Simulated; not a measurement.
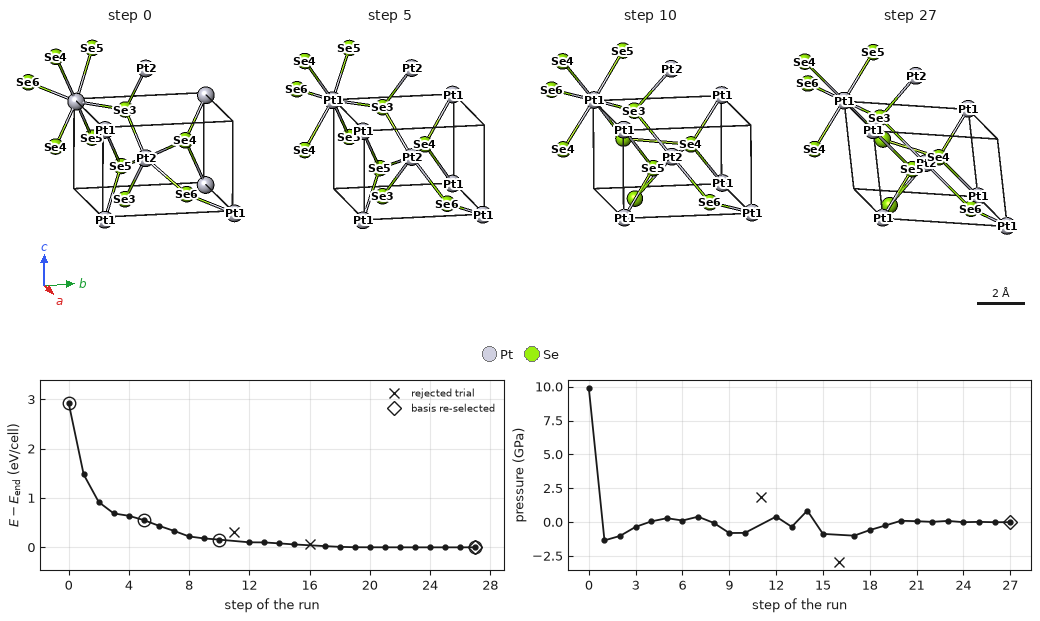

Frames of a relaxation of solid PtSe₂ (built on the rutile type), marked on the history of the run. Style: ball-and-stick. Shown: the cell of the calculation, slightly off an axis.

Case: shaken.

Theory: DFT, PBEsol, plane waves, PAW.

Input
```yaml
crystal:
  lattice:
    - [5.7210625837, -0.0040616238, 0.0442949723]
    - [-0.0040616238, 5.6725456019, -0.0003812729]
    - [0.030925757, -0.0002661962, 3.9364233213]
  atoms:
    - { symbol: Pt, position: [0.0229501626, 0.0106425794, -0.0225210377] }
    - { symbol: Pt, position: [0.4863904335, 0.4434839037, 0.4624494606] }
    - { symbol: Se, position: [0.3359875989, 0.3201549541, -0.0337632018] }
    - { symbol: Se, position: [0.182334854, 0.8172254907, 0.5397785315] }
    - { symbol: Se, position: [0.818526456, 0.179531093, 0.4991678084] }
    - { symbol: Se, position: [0.7033081904, 0.7133240917, 0.111255871] }
kpoints:
  mp_grid: { grid: [4, 4, 4] }
hamiltonian:
  xc: pbesol
scf:
  occupations: { method: fermi_dirac, width: 0.05 }
relax:
  f_tol: 0.01
  cell: {}
  max_steps: 120
```

Command:
```bash
dft run input.yaml --threads 2 --pin off --max-ram 2211MiB --backend cpu --events-out ev --progress --plain --runs-dir out
```

What happens along the run?

The largest move relative to the cell is that of Se5, 0.80 Å along [2 3 1]. By element the largest moves are Se 0.80 Å, Pt 0.33 Å. Cell: a 5.721 → 5.773 Å (+0.9 %), b 5.673 → 5.466 Å (−3.6 %), c 3.937 → 3.875 Å (−1.6 %), α 90.0° → 102.9°, β 89.1° → 90.0°. Volume −6.7 %. Among the contacts that change: Se4–Se5 4.175 → 2.575 Å, Se3–Se6 4.080 → 2.578 Å, Pt2–Se6 3.240 → 2.467 Å, Se4–Se5 (another image) 2.933 → 3.519 Å. New near contacts form, among them: Pt2–Se6 (3.24 → 2.47 Å). Bond angles that change, for instance: Pt1–Se6–Pt2 155.4° → 125.4°, Se3–Pt2–Se6 153.0° → 180.0°, Pt2–Se3–Pt2 121.2° → 95.6°. The space group (tolerance 0.01 Å) goes from P1 (No. 1) to P2_1/c (No. 14). After 24 accepted moves (27 points after the start) the energy has fallen by 2.928 eV per cell of the calculation. Largest force component: 3.5 eV/Å at the start, 0.0048 eV/Å at the end. The pressure goes from 9.87 to −0.01 GPa. The line search rejected the trial steps at points 11, 16 of the run, counted from 0. At 1 point the geometry stayed and the basis and grid were re-selected for the new cell (energy shift of 1.1 meV per cell of the calculation at most each time). Cost: 6.2 min on 2 threads of Arm Neoverse V1, with other jobs on the host, peak memory 0.49 GiB. Energy changes below include the shifts from bases selected anew. From step 0 to 5: Se6 moves most (0.58 Å), volume −3.2 %, energy −2.378 eV per cell of the calculation. From step 5 to 10: Se3 moves most (0.61 Å), energy −0.395 eV per cell of the calculation. From step 10 to 27: Se atoms move most (0.26 Å), volume −3.6 %, energy −0.155 eV per cell of the calculation.

```json
{"step": "0", "E − E(0), meV/atom": "0.00", "largest force component, eV/Å": "3.4763", "pressure, GPa": "9.87", "volume, Å³/atom": "21.290", "note": ""}
{"step": "1", "E − E(0), meV/atom": "-241.99", "largest force component, eV/Å": "1.2911", "pressure, GPa": "-1.35", "volume, Å³/atom": "22.087", "note": ""}
{"step": "2", "E − E(0), meV/atom": "-335.20", "largest force component, eV/Å": "0.7488", "pressure, GPa": "-1.02", "volume, Å³/atom": "21.543", "note": ""}
{"step": "3", "E − E(0), meV/atom": "-373.69", "largest force component, eV/Å": "0.3517", "pressure, GPa": "-0.35", "volume, Å³/atom": "21.067", "note": ""}
{"step": "4", "E − E(0), meV/atom": "-381.59", "largest force component, eV/Å": "0.4276", "pressure, GPa": "0.05", "volume, Å³/atom": "20.691", "note": ""}
{"step": "5", "E − E(0), meV/atom": "-396.28", "largest force component, eV/Å": "0.4043", "pressure, GPa": "0.28", "volume, Å³/atom": "20.611", "note": ""}
{"step": "6", "E − E(0), meV/atom": "-415.41", "largest force component, eV/Å": "0.4122", "pressure, GPa": "0.11", "volume, Å³/atom": "20.370", "note": ""}
{"step": "7", "E − E(0), meV/atom": "-432.60", "largest force component, eV/Å": "0.3126", "pressure, GPa": "0.40", "volume, Å³/atom": "20.247", "note": ""}
{"step": "8", "E − E(0), meV/atom": "-451.45", "largest force component, eV/Å": "0.2193", "pressure, GPa": "-0.06", "volume, Å³/atom": "20.366", "note": ""}
{"step": "9", "E − E(0), meV/atom": "-458.08", "largest force component, eV/Å": "0.4893", "pressure, GPa": "-0.81", "volume, Å³/atom": "20.504", "note": ""}
{"step": "10", "E − E(0), meV/atom": "-462.16", "largest force component, eV/Å": "0.3132", "pressure, GPa": "-0.80", "volume, Å³/atom": "20.615", "note": ""}
{"step": "11", "E − E(0), meV/atom": "-436.62", "largest force component, eV/Å": "0.8617", "pressure, GPa": "1.82", "volume, Å³/atom": "20.137", "note": "rejected"}
{"step": "12", "E − E(0), meV/atom": "-471.21", "largest force component, eV/Å": "0.0429", "pressure, GPa": "0.40", "volume, Å³/atom": "20.314", "note": ""}
{"step": "13", "E − E(0), meV/atom": "-471.57", "largest force component, eV/Å": "0.0296", "pressure, GPa": "-0.35", "volume, Å³/atom": "20.440", "note": ""}
{"step": "14", "E − E(0), meV/atom": "-474.89", "largest force component, eV/Å": "0.0858", "pressure, GPa": "0.85", "volume, Å³/atom": "20.134", "note": ""}
{"step": "15", "E − E(0), meV/atom": "-478.46", "largest force component, eV/Å": "0.0562", "pressure, GPa": "-0.87", "volume, Å³/atom": "20.284", "note": ""}
{"step": "16", "E − E(0), meV/atom": "-476.06", "largest force component, eV/Å": "0.3257", "pressure, GPa": "-2.94", "volume, Å³/atom": "20.168", "note": "rejected"}
{"step": "17", "E − E(0), meV/atom": "-483.97", "largest force component, eV/Å": "0.0885", "pressure, GPa": "-1.01", "volume, Å³/atom": "20.087", "note": ""}
{"step": "18", "E − E(0), meV/atom": "-486.51", "largest force component, eV/Å": "0.1177", "pressure, GPa": "-0.59", "volume, Å³/atom": "19.831", "note": ""}
{"step": "19", "E − E(0), meV/atom": "-487.81", "largest force component, eV/Å": "0.0324", "pressure, GPa": "-0.25", "volume, Å³/atom": "19.825", "note": ""}
{"step": "20", "E − E(0), meV/atom": "-488.02", "largest force component, eV/Å": "0.0301", "pressure, GPa": "0.10", "volume, Å³/atom": "19.758", "note": ""}
{"step": "21", "E − E(0), meV/atom": "-488.07", "largest force component, eV/Å": "0.0319", "pressure, GPa": "0.06", "volume, Å³/atom": "19.766", "note": ""}
{"step": "22", "E − E(0), meV/atom": "-488.15", "largest force component, eV/Å": "0.0162", "pressure, GPa": "0.01", "volume, Å³/atom": "19.784", "note": ""}
{"step": "23", "E − E(0), meV/atom": "-488.21", "largest force component, eV/Å": "0.0180", "pressure, GPa": "0.09", "volume, Å³/atom": "19.804", "note": ""}
{"step": "24", "E − E(0), meV/atom": "-488.22", "largest force component, eV/Å": "0.0121", "pressure, GPa": "-0.01", "volume, Å³/atom": "19.831", "note": ""}
{"step": "25", "E − E(0), meV/atom": "-488.24", "largest force component, eV/Å": "0.0016", "pressure, GPa": "0.01", "volume, Å³/atom": "19.844", "note": ""}
{"step": "26", "E − E(0), meV/atom": "-488.23", "largest force component, eV/Å": "0.0048", "pressure, GPa": "-0.01", "volume, Å³/atom": "19.864", "note": ""}
{"step": "27", "E − E(0), meV/atom": "-488.05", "largest force component, eV/Å": "0.0048", "pressure, GPa": "-0.01", "volume, Å³/atom": "19.864", "note": "same geometry, new basis"}
```

Limits of the set-up: the k-point mesh may be coarse for a cell with partly filled bands.
